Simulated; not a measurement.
# Band-structure calculation of TiO$_{2}$ (part 2 of 2)

TiO$_{2}$ (I4₁/amd, 6 atoms in the cell); DFT, PBE0, plane waves, PAW, no spin polarisation; cutoff 420 eV, 6×6×6 k-mesh, fixed occupations. The structure was built on a prototype by a generator. The geometry comes from this level: r2SCAN.

Geometry of the input (Å; fractional positions):
```
-1.8889  1.8889  4.7917
1.8889  -1.8889  4.7917
1.8889  1.8889  -4.7917
Ti 0.7500  0.2500  0.5000
Ti 0.0000  0.0000  0.0000
O  0.5427  0.0427  0.5000
O  0.7927  0.7927  0.0000
O  0.2073  0.2073  0.0000
O  0.9573  0.4573  0.5000
```

**File bands.tsv**
```
# k_distance	band_0	band_1	band_2	band_3	band_4	band_5	band_6	band_7	band_8	band_9	band_10	band_11	band_12	band_13	band_14	band_15	band_16	band_17	band_18	band_19	band_20	band_21	band_22	band_23	band_24	band_25	band_26	band_27	band_28
# fermi_ev = 5.833198
# lock_threshold_ev = 1e-6
# [0, 0, 0] at k_distance = 0.000000
# [0, 0, 0.5] at k_distance = 1.176051
# [0.25, 0.25, 0.25] at k_distance = 1.503868
# [0, 0.5, 0] at k_distance = 2.335462
# [0.5, 0.5, -0.5] at k_distance = 3.229337
# [0.2888490943, 0.7111509057, -0.2888490943] at k_distance = 3.931704
# [-0.2888490943, 0.2888490943, 0.2888490943] at k_distance = 4.636441
# [-0.0776981885, 0.0776981885, 0.5] at k_distance = 5.338808
# [0.5, 0.5, -0.0776981885] at k_distance = 6.043546
# [0, 0, 0.4375] at k_distance = 6.700154
# [0.3, 0.3, -0.3] at k_distance = 7.801826
# levels_relative_to = fermi_ev
# free_energy_ev = -7276.825442
# largest_residual_norms_ev = 9.962e-5 1.093e-4 2.217e-4 2.244e-4 2.201e-4 2.216e-4 2.268e-4 2.481e-4 5.471e-4 6.721e-4 6.100e-4 4.779e-4 1.526e-3 1.528e-3 1.430e-3 1.713e-3 1.182e-3 1.264e-3 2.060e-3 1.468e-3 1.069e-3 1.010e-3 1.056e-3 1.146e-3 1.239e-3 1.240e-3 1.759e-3 1.137e-3 1.148e-3
0.000000	-60.624189	-60.562620	-35.451913	-35.203486	-35.203486	-35.131179	-35.131179	-35.022797	-19.341198	-18.233715	-18.101713	-17.722208	-4.325873	-4.125712	-4.125712	-3.765709	-2.227553	-2.211310	-2.211310	-0.801450	-0.762965	-0.762965	-0.420442	-0.420442	4.438334	5.296911	6.576002	6.576002	6.619176
1.176051	-60.589253	-60.589253	-35.409741	-35.409741	-35.254751	-35.254751	-35.070733	-35.070733	-17.856648	-17.856648	-17.496088	-17.496088	-4.828550	-4.828550	-4.585160	-4.585160	-4.086482	-4.086482	-2.857387	-2.857387	-2.161796	-2.161796	0.000000	0.000000	5.813176	5.813176	6.317623	6.317623	7.596811
1.503868	-60.589260	-60.589260	-35.409722	-35.409722	-35.254768	-35.254768	-35.070750	-35.070750	-17.856548	-17.856548	-17.496243	-17.496243	-4.695486	-4.695486	-4.657001	-4.657001	-4.101774	-4.101774	-3.210394	-3.210394	-1.678587	-1.678587	-0.195204	-0.195204	6.059997	6.059997	6.073264	6.073264	7.590496
2.335462	-60.606756	-60.575979	-35.421024	-35.341789	-35.211755	-35.164486	-35.111691	-35.058748	-18.748863	-17.991889	-17.717856	-17.626334	-4.850104	-4.621202	-4.027992	-3.981602	-3.686274	-2.262788	-2.203157	-2.108795	-2.050682	-0.965122	-0.882092	-0.663779	5.738273	6.035844	6.074409	6.169713	6.880889
3.229337	-60.593504	-60.593504	-35.241258	-35.241258	-35.231263	-35.231263	-35.103022	-35.103022	-18.719066	-18.719066	-18.006195	-18.006195	-4.056220	-4.056220	-4.026376	-4.026376	-2.151600	-2.151600	-1.451960	-1.451960	-1.341707	-1.341707	-0.046124	-0.046124	4.853290	4.853290	6.380779	6.380779	6.838665
3.931704	-60.603167	-60.579831	-35.413094	-35.315497	-35.215466	-35.183257	-35.108580	-35.065054	-18.707347	-17.986408	-17.841545	-17.639033	-5.084794	-4.124733	-4.104532	-3.969655	-3.194436	-3.191755	-2.334292	-1.940431	-1.264877	-0.966223	-0.907364	-0.857414	5.672118	6.038944	6.052557	6.116422	6.844605
4.636441	-60.603167	-60.579831	-35.413094	-35.315497	-35.215466	-35.183257	-35.108580	-35.065054	-18.707347	-17.986408	-17.841545	-17.639033	-5.084794	-4.124733	-4.104532	-3.969655	-3.194436	-3.191755	-2.334292	-1.940431	-1.264877	-0.966223	-0.907364	-0.857414	5.672118	6.038944	6.052557	6.116422	6.844605
5.338808	-60.589494	-60.589494	-35.403240	-35.403240	-35.250087	-35.250087	-35.072712	-35.072712	-17.906750	-17.906750	-17.531424	-17.531424	-5.010625	-5.010625	-4.263433	-4.263433	-3.931117	-3.931117	-2.979776	-2.979776	-1.987956	-1.987956	-0.039967	-0.039967	5.779824	5.779824	6.254967	6.254967	7.466661
6.043546	-60.589494	-60.589494	-35.403240	-35.403240	-35.250087	-35.250087	-35.072712	-35.072712	-17.906750	-17.906750	-17.531424	-17.531424	-5.010625	-5.010625	-4.263433	-4.263433	-3.931117	-3.931117	-2.979776	-2.979776	-1.987956	-1.987956	-0.039967	-0.039967	5.779824	5.779824	6.254967	6.254967	7.466661
6.700154	-60.595430	-60.583410	-35.424647	-35.388921	-35.258038	-35.244970	-35.087692	-35.054003	-18.020278	-17.768320	-17.555079	-17.470422	-5.039092	-4.785377	-4.660533	-4.258982	-3.952290	-3.922687	-3.018606	-2.623707	-2.595745	-1.691055	-0.160911	0.057935	5.685594	5.915329	6.146910	6.387174	7.460796
7.801826	-60.611557	-60.575366	-35.365978	-35.223264	-35.223264	-35.113848	-35.111151	-35.111151	-19.082502	-18.370498	-18.129381	-17.850165	-4.111987	-4.061804	-4.061804	-4.035784	-2.176434	-2.176434	-1.673940	-1.241714	-1.185581	-1.185581	-0.125150	-0.125150	4.606336	5.110134	6.410675	6.410675	6.799660
```

**File rho_z.tsv**
```
# z_ang	rho[e/angstrom^3]
# format = dft-planar-average/11
# lattice	-1.888898584	1.888898584	4.791684295
# lattice	1.888898584	-1.888898584	4.791684295
# lattice	1.888898584	1.888898584	-4.791684295
# sites	6
# site	22	-0.000000000	1.888898584	2.395842148
# site	22	0.000000000	0.000000000	0.000000000
# site	8	0.000000000	1.888898584	0.409330741
# site	8	0.000000000	0.000000000	7.596857184
# site	8	0.000000000	0.000000000	1.986511407
# site	8	-0.000000000	1.888898584	4.382353555
0.000000	9.824139e-1
0.137150	9.697022e-1
0.274300	9.323253e-1
0.411449	8.727204e-1
0.548599	7.953835e-1
0.685749	7.071326e-1
0.822899	6.168021e-1
0.960049	5.341329e-1
1.097199	4.681617e-1
1.234348	4.258161e-1
1.371498	4.112494e-1
1.508648	4.258161e-1
1.645798	4.681617e-1
1.782948	5.341329e-1
1.920097	6.168021e-1
2.057247	7.071326e-1
2.194397	7.953835e-1
2.331547	8.727204e-1
2.468697	9.323253e-1
2.605846	9.697022e-1
2.742996	9.824139e-1
2.880146	9.697022e-1
3.017296	9.323253e-1
3.154446	8.727204e-1
3.291596	7.953835e-1
3.428745	7.071326e-1
3.565895	6.168021e-1
3.703045	5.341329e-1
3.840195	4.681617e-1
3.977345	4.258161e-1
4.114494	4.112494e-1
4.251644	4.258161e-1
4.388794	4.681617e-1
4.525944	5.341329e-1
4.663094	6.168021e-1
4.800243	7.071326e-1
4.937393	7.953835e-1
5.074543	8.727204e-1
5.211693	9.323253e-1
5.348843	9.697022e-1
```

**File v_z.tsv**
```
# z_ang	v_es[eV]	v_tot[eV]
# format = dft-planar-average/11
# xc	pbe0
# density_cutoff_ev	1680
# datasets	Ti=:simpson_from_first_knot:soft:fock:shift=0	O=:simpson_from_first_knot:soft:fock:shift=0
# lattice	-1.888898584	1.888898584	4.791684295
# lattice	1.888898584	-1.888898584	4.791684295
# lattice	1.888898584	1.888898584	-4.791684295
# sites	6
# site	22	-0.000000000	1.888898584	2.395842148
# site	22	0.000000000	0.000000000	0.000000000
# site	8	0.000000000	1.888898584	0.409330741
# site	8	0.000000000	0.000000000	7.596857184
# site	8	0.000000000	0.000000000	1.986511407
# site	8	-0.000000000	1.888898584	4.382353555
0.000000	2.780526e0	-5.674317e0
0.137150	2.857746e0	-5.588187e0
0.274300	3.085065e0	-5.333606e0
0.411449	3.446843e0	-4.925882e0
0.548599	3.914345e0	-4.395832e0
0.685749	4.445256e0	-3.790794e0
0.822899	4.998220e0	-3.158759e0
0.960049	5.555426e0	-2.524805e0
1.097199	6.110818e0	-1.903411e0
1.234348	6.564444e0	-1.404271e0
1.371498	6.743063e0	-1.209293e0
1.508648	6.564444e0	-1.404271e0
1.645798	6.110818e0	-1.903411e0
1.782948	5.555426e0	-2.524805e0
1.920097	4.998220e0	-3.158759e0
2.057247	4.445256e0	-3.790794e0
2.194397	3.914345e0	-4.395832e0
2.331547	3.446843e0	-4.925882e0
2.468697	3.085065e0	-5.333606e0
2.605846	2.857746e0	-5.588187e0
2.742996	2.780526e0	-5.674317e0
2.880146	2.857746e0	-5.588187e0
3.017296	3.085065e0	-5.333606e0
3.154446	3.446843e0	-4.925882e0
3.291596	3.914345e0	-4.395832e0
3.428745	4.445256e0	-3.790794e0
3.565895	4.998220e0	-3.158759e0
3.703045	5.555426e0	-2.524805e0
3.840195	6.110818e0	-1.903411e0
3.977345	6.564444e0	-1.404271e0
4.114494	6.743063e0	-1.209293e0
4.251644	6.564444e0	-1.404271e0
4.388794	6.110818e0	-1.903411e0
4.525944	5.555426e0	-2.524805e0
4.663094	4.998220e0	-3.158759e0
4.800243	4.445256e0	-3.790794e0
4.937393	3.914345e0	-4.395832e0
5.074543	3.446843e0	-4.925882e0
5.211693	3.085065e0	-5.333606e0
5.348843	2.857746e0	-5.588187e0
```

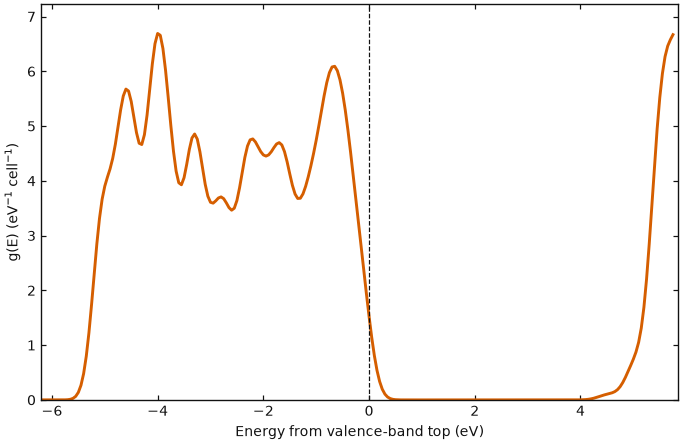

Figure 1. Density of states (the curve is built from the levels of the k mesh with Gaussians 0.4 eV wide, which also blur the band edges), with energies from the valence-band top. There is a gap of 4.44 eV on the k-point mesh. Small ripples come from the finite k-point mesh.

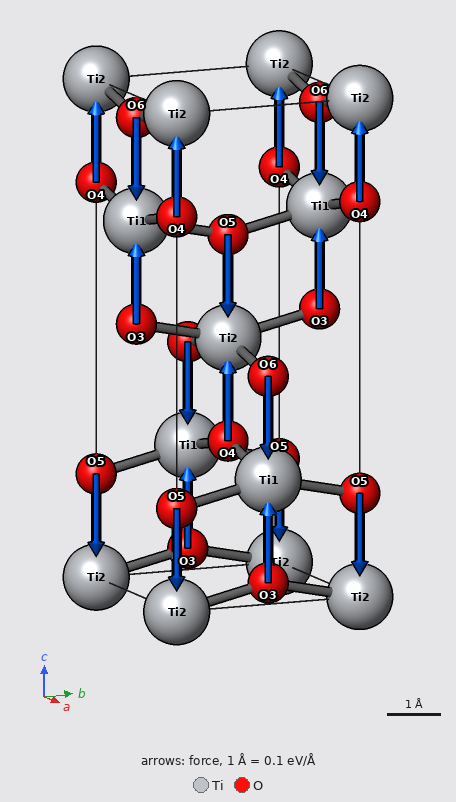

Figure 2. Forces on the atoms as blue arrows (ball-and-stick view of the cell 2 times as large as that of the calculation, set on its symmetry axes, seen slightly off an axis; atoms are numbered from 1 in the order of the input). The largest act on all 4 O atoms (0.16 eV/Å). The geometry is not a stationary point of this energy.

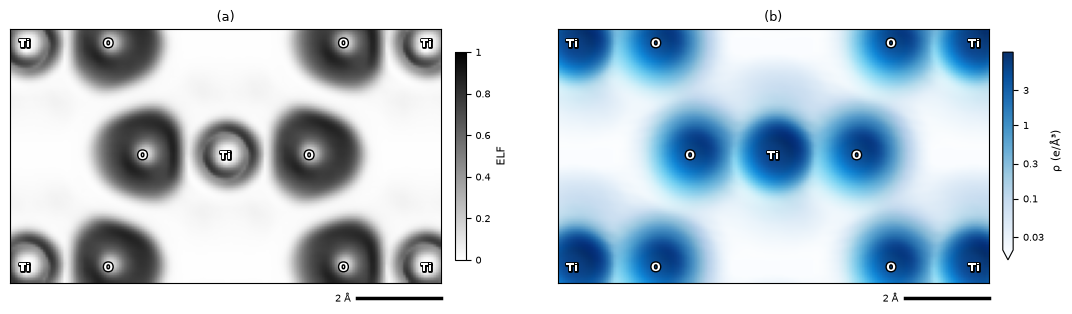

Figure 3. (a) electron localisation function; (b) valence charge density (pseudo) on the (110) plane of the conventional cell. Atoms in the plane: Ti and O. Ti–O (1.99 Å): ρ is about 0.67 e/Å³ halfway; the ELF is about 0.20 at the midpoint. Away from the nuclei the density in this plane falls to 0.02 e/Å³ at its lowest. The strong features right at Ti lie inside the PAW spheres (semicore, d or f shells) and say nothing about bonding. The plotted fields are those of the smooth pseudo-waves, so they aren't physical inside the PAW spheres.

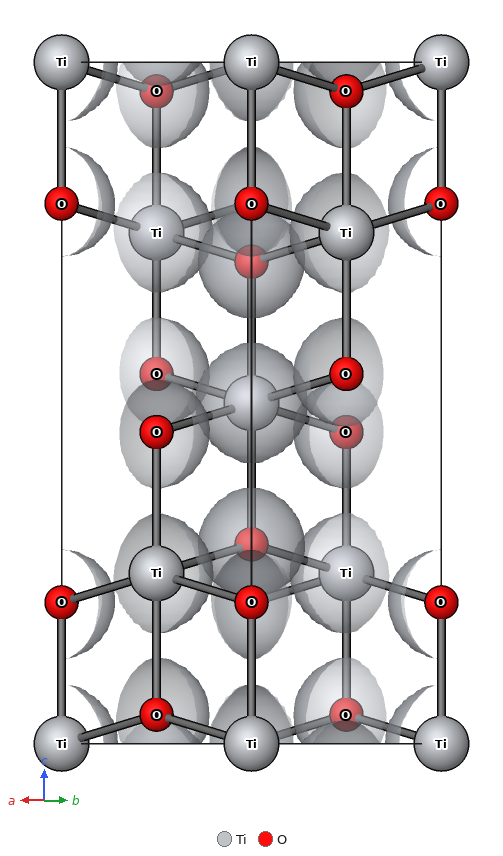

Figure 4. Isosurface of the valence charge density (pseudo) at 1 e/Å³ (grey), seen along [110]. Sticks mark near contacts. The outline is the cell set on symmetry axes. At this value the density breaks into separate islands; it holds about 70 % of the electrons treated as valence (semicore included). It is pinched off along the Ti–O (1.93 Å) and Ti–O (1.99 Å) contacts. On the grid the lowest density along these lines, outside the cores, is 0.75 e/Å³ (Ti–O, 1.93 Å) and 0.67 e/Å³ (Ti–O, 1.99 Å).

**Key numbers**

- outcome: converged
- space group (tolerance 0.01 Å): I4₁/amd (141)
- electrons treated: 48
- free energy: −7276.8254 eV
- Fermi energy: 5.833 eV
- gap on the k-point mesh: 4.44 eV
- pressure: −2.71 GPa
- largest force (length of the vector): 0.161 eV/Å
- wall time: 53 s (CPU time 5.9 min)
- peak memory: 2.9 GiB

The program warns: the exchange loop's threshold is looser than advised for the stress; the SCF threshold is looser than advised for the printed stress.

Hardware used: 8 threads of Intel Xeon Platinum 8488C (Sapphire Rapids). The host was shared, and the program was a development build.
